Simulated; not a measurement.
Density-of-states calculation, with input and output: Ag

System: Ag (9 atoms in the cell).
Method: DFT PBE, scalar-relativistic, plane waves, PAW, no spin polarisation.

The structure was made by a generator; it need not be a known phase. It belongs to a series of runs on one base structure; here: atoms packed at random at 1.08 times the crystal's volume, relaxed. Figures and captions count atoms from 1; the log counts them from 0 in places.

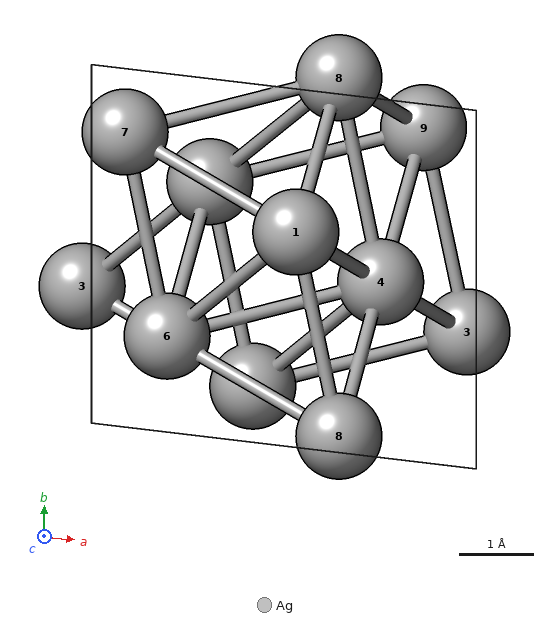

The input geometry (ball-and-stick view of the cell of the calculation, along the c axis; atoms are numbered from 1 in the order of the input). An atom can appear more than once, as a periodic image. Near neighbours in the periodic cell (some may lie outside the picture): Ag has 12 Ag at 2.84 to 3.08 Å.

Input file:
```yaml
crystal:
  lattice:
    - [5.314226, -0.374933, 0.351354]
    - [-0.337787, 5.003911, -0.713609]
    - [0.323451, -0.69821, 6.234147]
  atoms:
    - { symbol: Ag, position: [0.5309459115, 0.6007797687, 0.9307435217] }
    - { symbol: Ag, position: [0.3074508174, 0.7126356378, 0.3750994686] }
    - { symbol: Ag, position: [0.9755210797, 0.3790116125, 0.0421383182] }
    - { symbol: Ag, position: [0.751392753, 0.4900233387, 0.4860414532] }
    - { symbol: Ag, position: [0.4190922334, 0.156729458, 0.152821874] }
    - { symbol: Ag, position: [0.1963923391, 0.2678050262, 0.5971062459] }
    - { symbol: Ag, position: [0.0872428294, 0.8232037872, 0.8196805595] }
    - { symbol: Ag, position: [0.6429168912, 0.0456313105, 0.7087731005] }
    - { symbol: Ag, position: [0.8628692354, 0.9344394211, 0.2636989738] }
basis:
  ecutwfc: 420
kpoints:
  mp_grid: { grid: [6, 7, 6] }
hamiltonian:
  xc: pbe
scf:
  occupations: { method: gaussian, width: 0.1 }
  n_extra_bands: 8
output:
  forces: true
  stress: true
  eigenvalues: true
  populations: true
  dos:
    method: { smearing: { sigma: 0.1, scheme: gaussian } }
    projected: true
    de: 0.02
  write_density: true
  write_potential: true
  elf: true
  volumetric_format: npy
```

Launched with:
```bash
dft run input.yaml --threads 2 --pin off --max-ram 5120MiB --backend cpu --events-out ev --progress --plain --runs-dir out
```

What the program printed:
```
scf.n_extra_bands = 8 over 86 filled bands (N_el = 171.0): the run solves 94 bands
Engine: dft, x86_64-unknown-linux-gnu
Pseudopotentials: kind: paw
Pseudopotential: Ag, paw, valence charge 19, recommended cutoff 420 eV (normal), Ag.paw
Functional definition: PBE
  parameter kappa = 0.804
  parameter beta = 0.06672455060314922
  exchange = pbe_x(kappa = kappa, mu = beta*pi^2/3)
  correlation = pbe_c(beta = beta)
Crystal: 9 atoms, lattice volume = 161.941 Å³
Basis set: ecut = 420 eV, 3177 PW (Γ), exchange–correlation on 72×72×90 points (8 copies of the dense FFT grid, shifted against one another)
Bands: 94, of which v1, the nominal top of the filled ones, is band 86 counted from 1 (85 counted from 0)
Symmetry: 1 space group operations
Space group: P1 (ITA 1), of the structure as read, at distance tolerance 5.5e-5 Å
k-points: 128 of 252 (time reversal used)
Non-local potential: Ag, projectors of the file, l = 0: 3, l = 1: 2, l = 2: 2, l = 3: 1
PAW form: soft (Blöchl's): semilocal exchange-correlation on the pseudo side does not see the compensation charge
PAW one-centre angular grid: Ag, 590 points (default); XC on 64 Gauss nodes
Initial density: superposition of atomic densities (neutral atoms: chi_scale 0, normalization atom), corrected by the library's trained network
Initial wavefunctions: pseudopotential atomic-orbital guess
Functional: x = pbe(κ = 0.804, μ = 0.2195149727645171), c = pbe(β = 0.06672455060314922)
SCF iter   1: F=—  HF=-68314.857677 eV  |F-HF|=—  |Δ(HF+E_count)|=         —  Δρ=8.82e-4  dr2=4.19e-4  ethr=1.77e-3  ⟨swp⟩=4.3  Hψ=35697  notcnv=0  defer=5
preconditioner: auto → Kerker (q_TF=auto, 2.753 Å⁻¹)  [metal: Δε(μ)=0.007 eV  Ē_g=7.728 eV  σ=0.100 eV  W_gap=0.04  n_scr=58 (ndim 8)  ℏωp=29.0 eV  f_vac=0.000  D(μ)=2.38/eV (n_scr^D=10)]
SCF iter   2: F=—  HF=-68314.861390 eV  |F-HF|=—  |Δ(HF+E_count)|=   3.71e-3  Δρ=4.74e-4  dr2=1.11e-4  ethr=2.45e-7  ⟨swp⟩=3.0  Hψ=31685  notcnv=0  defer=11
SCF iter   3: F=—  HF=-68314.861673 eV  |F-HF|=—  |Δ(HF+E_count)|=   2.83e-4  Δρ=1.15e-4  dr2=1.26e-5  ethr=6.47e-8  ⟨swp⟩=2.0  Hψ=18047  notcnv=0  defer=11
SCF iter   4: F=—  HF=-68314.861673 eV  |F-HF|=—  |Δ(HF+E_count)|=   2.67e-7  Δρ=2.36e-5  dr2=7.14e-7  ethr=7.35e-9  ⟨swp⟩=2.0  Hψ=18047  notcnv=0  defer=11
iter 5 did not close the SCF: its close was put off for the readings that it lacked (scf_convergence_deferred on its scf_iter line)
SCF iter   5: F=-68314.861673 eV  HF=-68314.861673 eV  |F-HF|=8.99e-9  |Δ(HF+E_count)|=   2.27e-7  Δρ=5.23e-6  dr2=2.77e-8  ethr=4.18e-10  ⟨swp⟩=2.0  Hψ=18015  notcnv=0  defer=11
SCF iter   6: F=-68314.861673 eV  HF=-68314.861673 eV  |F-HF|=3.25e-9  |Δ(HF+E_count)|=   1.66e-8  Δρ=1.90e-6  dr2=4.54e-9  ethr=1.62e-11  ⟨swp⟩=8.0  Hψ=73447  notcnv=0
SCF 1 converged in 6 iterations: F = -68314.861673 eV  dr2 = 4.54e-9
  greatest PAW one-centre occupation: 1.000 electrons in one spin orbital (limit 2), on the Ag atom at site 4 (counted from 0), in its partial waves of l = 0
```

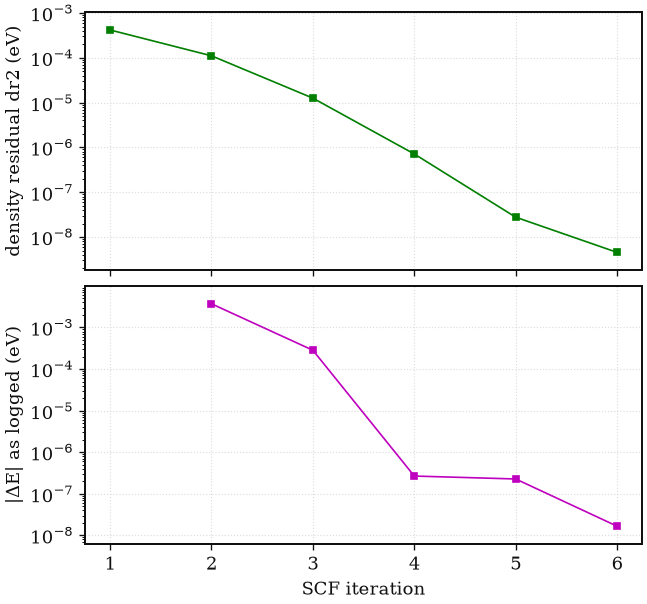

Convergence of the self-consistent field: density residual dr2 and size of the energy change against the SCF iteration. The residual falls at every step.

```
SCF converged after 6 iterations
Free energy (F): -68314.861673 eV
Harris-Foulkes:  -68314.861673 eV  (|F-HF|=3.25e-9)
Internal energy: -68314.849768 eV  (E = F + TS)
E sigma→0 (E₀):  -68314.855721 eV
Entropy (-TS):   -0.011905 eV (-1.323 meV/atom)
Fermi energy:    16.220385 eV
--- Per-component energies (eV) ---
  E_band       = -2285.230815
  E_kinetic    = 4742.483742
  E_local      = -20527.708521  (includes V_loc(G=0)·N_el)
  E_nonlocal   = 720.575346
  E_hartree    = 9297.654536
  E_xc         = -1662.130489
  E_vxc        = -2111.743671  (∫ρ·V_xc dr)
  E_paw        = -35118.388547  (= ΣΔE_a)
  E_vpaw       = -3704.142583  (= ΣTr[D̂ρ^β])
  E_aug_tail   = 0.002840  (compensation charges beyond the density's cutoff)
  E_ewald      = -25767.338677
  E_smearing   = -0.011905  (= −TS)
  E_closure    = 0.000000  (closes the sum)
  Σ components = -68314.861673   (vs F -68314.861673, Δ=0.00e0)
--- Forces (eV/Å), atoms counted from 1 ---
  atom   1  Ag    -0.00421956     0.00193265    -0.00282595
  atom   2  Ag     0.00824726    -0.00055599     0.00213997
  atom   3  Ag    -0.00512269    -0.00021311    -0.00597443
  atom   4  Ag     0.01247280     0.00026247     0.00542125
  atom   5  Ag     0.00221062    -0.00127420     0.00075173
  atom   6  Ag     0.00874636    -0.00229448     0.00559287
  atom   7  Ag    -0.01327803     0.00188243    -0.00283198
  atom   8  Ag    -0.01635000     0.00068425    -0.00590209
  atom   9  Ag     0.00729339    -0.00042349     0.00362893
  max |Σ_I F_I| component: 5.17e-7 eV/Å
--- Stress (GPa, compression-positive) ---
       -3.298907      -0.348177      -1.699588
       -0.348177       0.418297       0.108192
       -1.699588       0.108192       2.019277
  P = ⅓ Tr σ = -0.2871 GPa (-2.871 kbar)
--- Band table (eV; the first three rows and the last of 128) ---
  k-point 0: bands = ["-75.6599", "-75.6478", "-75.6466", "-75.6450", "-75.6448", "-75.6434", "-75.6433", "-75.6420", "-75.6420", "-39.1870", "-39.1870", "-39.1867", "-39.1866", "-39.1678", "-39.1677", "-39.1606", "-39.1603", "-39.1592", "-39.1568", "-39.1244", "-39.1243", "-39.1208", "-39.1192", "-39.1125", "-39.1124", "-39.0998", "-39.0998", "-39.0918", "-39.0917", "-39.0900", "-39.0886", "-39.0869", "-39.0866", "-39.0678", "-39.0660", "-39.0632", "8.7794", "10.5560", "10.5562", "10.6471", "10.6500", "10.7388", "10.7395", "10.8029", "10.8054", "10.9320", "10.9321", "11.2874", "11.2919", "11.2921", "11.3084", "11.3167", "11.4113", "11.4134", "11.5681", "11.6510", "11.6558", "11.7235", "11.7236", "11.8053", "11.9269", "11.9304", "11.9371", "11.9375", "12.0451", "12.0461", "12.1066", "12.1103", "12.3930", "12.4464", "12.4479", "12.6483", "12.6487", "12.6944", "12.8511", "12.8548", "12.9726", "12.9728", "13.0810", "13.0852", "13.2543", "13.2546", "15.1687", "15.1691", "16.5412", "16.5577", "17.5471", "17.5487", "19.5439", "19.5449", "20.4528", "20.4912", "21.6403", "21.6414"]
  k-point 1: bands = ["-75.6593", "-75.6488", "-75.6477", "-75.6455", "-75.6445", "-75.6433", "-75.6423", "-75.6419", "-75.6417", "-39.1956", "-39.1906", "-39.1816", "-39.1806", "-39.1722", "-39.1685", "-39.1682", "-39.1484", "-39.1482", "-39.1473", "-39.1419", "-39.1383", "-39.1257", "-39.1142", "-39.1037", "-39.0997", "-39.0991", "-39.0967", "-39.0964", "-39.0953", "-39.0928", "-39.0915", "-39.0827", "-39.0808", "-39.0719", "-39.0675", "-39.0659", "8.9131", "10.3445", "10.3939", "10.6792", "10.7817", "10.7965", "10.8158", "10.8554", "10.9434", "10.9670", "10.9951", "11.0968", "11.1120", "11.2999", "11.3178", "11.3350", "11.3385", "11.5050", "11.5366", "11.6162", "11.6253", "11.6445", "11.6985", "11.7301", "11.7592", "11.8020", "11.8303", "11.9673", "12.0802", "12.2383", "12.3517", "12.3920", "12.4159", "12.4271", "12.5140", "12.5331", "12.5962", "12.6241", "12.6536", "12.9438", "13.0463", "13.0600", "13.1382", "13.1462", "13.1971", "13.3720", "13.8596", "16.1791", "16.8160", "16.8995", "17.1839", "18.1845", "18.6546", "19.4929", "20.3900", "20.7243", "21.7618", "21.7883"]
  k-point 2: bands = ["-75.6574", "-75.6510", "-75.6498", "-75.6448", "-75.6446", "-75.6432", "-75.6418", "-75.6412", "-75.6410", "-39.1937", "-39.1911", "-39.1867", "-39.1816", "-39.1762", "-39.1754", "-39.1667", "-39.1516", "-39.1423", "-39.1388", "-39.1362", "-39.1331", "-39.1269", "-39.1067", "-39.1048", "-39.1047", "-39.1019", "-39.0986", "-39.0984", "-39.0943", "-39.0888", "-39.0884", "-39.0875", "-39.0757", "-39.0754", "-39.0718", "-39.0684", "9.2975", "10.1235", "10.4033", "10.4659", "10.6854", "10.8845", "10.8980", "10.9020", "10.9063", "10.9834", "11.0400", "11.0796", "11.1056", "11.1486", "11.1699", "11.3139", "11.4274", "11.4559", "11.5006", "11.5430", "11.6294", "11.6769", "11.6886", "11.7457", "11.7622", "11.7701", "11.7876", "11.9858", "12.0263", "12.2714", "12.3704", "12.3865", "12.3985", "12.4315", "12.4802", "12.5534", "12.5747", "12.6192", "12.9080", "12.9872", "13.0261", "13.1612", "13.1780", "13.1979", "13.2268", "13.3260", "13.3585", "15.7557", "17.1415", "17.3785", "17.9427", "18.6945", "18.9283", "19.0560", "19.1728", "21.5925", "21.6574", "21.7302"]
  k-point 127: bands = ["-75.6521", "-75.6499", "-75.6475", "-75.6474", "-75.6454", "-75.6446", "-75.6438", "-75.6427", "-75.6416", "-39.2066", "-39.2040", "-39.1862", "-39.1834", "-39.1632", "-39.1621", "-39.1610", "-39.1347", "-39.1325", "-39.1236", "-39.1233", "-39.1173", "-39.1138", "-39.1119", "-39.1105", "-39.1075", "-39.1062", "-39.1044", "-39.1033", "-39.1017", "-39.0941", "-39.0931", "-39.0897", "-39.0893", "-39.0865", "-39.0791", "-39.0768", "10.2250", "10.2514", "10.3938", "10.4128", "10.4570", "10.5022", "10.6877", "10.7445", "10.7531", "10.7859", "10.8445", "10.9540", "10.9835", "11.0463", "11.0635", "11.1699", "11.2030", "11.4962", "11.5327", "11.5880", "11.6193", "11.7643", "11.8432", "11.8839", "12.0261", "12.2957", "12.3050", "12.3161", "12.3632", "12.3852", "12.4475", "12.4570", "12.6200", "12.7175", "12.7583", "12.8811", "12.8973", "12.9724", "13.0229", "13.1167", "13.1284", "13.1589", "13.1980", "13.2106", "13.2340", "13.3573", "13.7902", "14.3903", "14.7583", "15.2556", "16.1712", "16.5529", "17.4782", "17.5045", "20.0452", "22.3055", "22.7630", "24.1853"]
--- Löwdin populations: 9 sites ---
  site symbol       q [e]
     0     Ag     18.8782
     1     Ag     18.8781
     2     Ag     18.8782
     3     Ag     18.8780
     4     Ag     18.8781
     5     Ag     18.8780
     6     Ag     18.8780
     7     Ag     18.8780
     8     Ag     18.8782
  spilling = 0.006416 (of n_electrons = 171.000000)
```

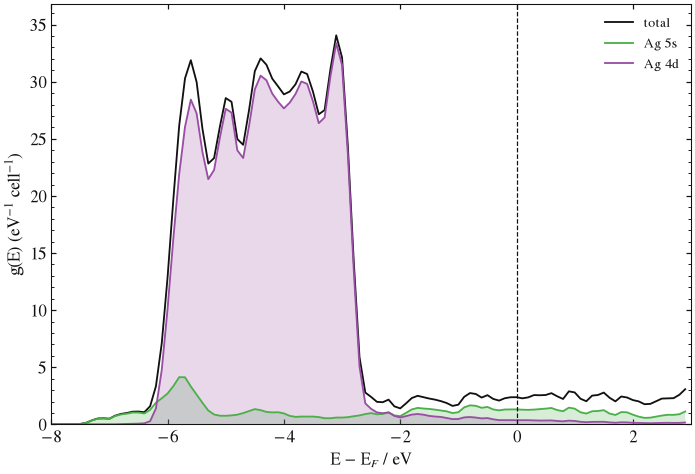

Density of states (projected on Löwdin-orthogonalised atomic shells), with energies from the Fermi level. There are states at the Fermi level: a metal at this level of theory.

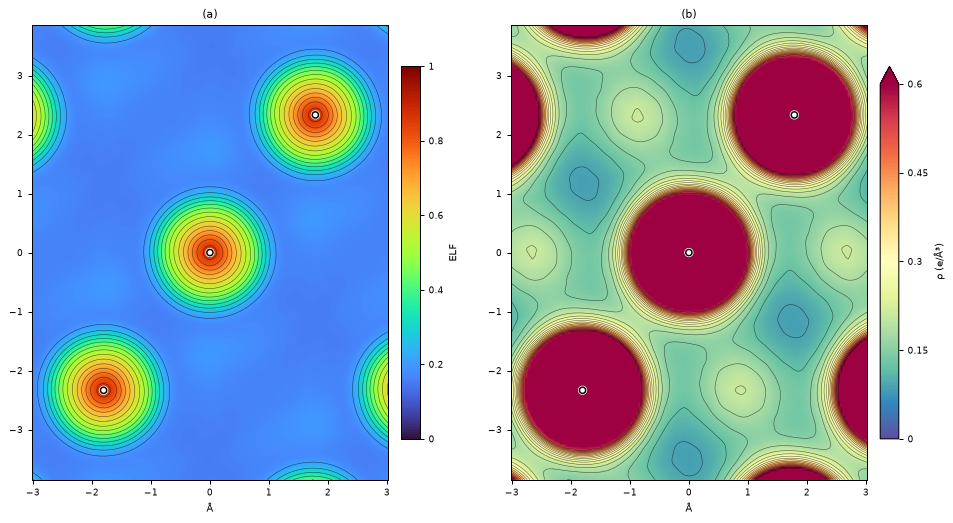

(a) electron localisation function; (b) valence electron density on the (011̄) plane of the calculation cell. Circles mark the nuclei in the plane (Ag). The section cuts through Ag sites. Ag–Ag (2.95 Å): ρ at the midpoint is about 0.19 e/Å³; the ELF is about 0.15 at the midpoint; no localised pair between them. Away from the nuclei the density in this plane falls to 0.08 e/Å³ at its lowest. The strong features right at Ag lie inside the PAW spheres (semicore, d or f shells) and say nothing about bonding. In a PAW calculation such maps are meaningful between the atoms, not at the nuclei.

Key numbers:

```tsv
quantity	value
outcome	converged
space group (tolerance 0.01 Å)	P-1 (2)
electrons treated	171
free energy	−68314.8617 eV
Fermi energy	16.220 eV
gap on the k-point mesh	none (metallic)
pressure	−0.29 GPa
largest force (length of the vector)	0.017 eV/Å
hardware	2 threads of AMD EPYC (Zen 3), 189 GiB of memory available, shared host
wall time	4.7 min (CPU time 8.7 min)
peak memory	1.4 GiB
```
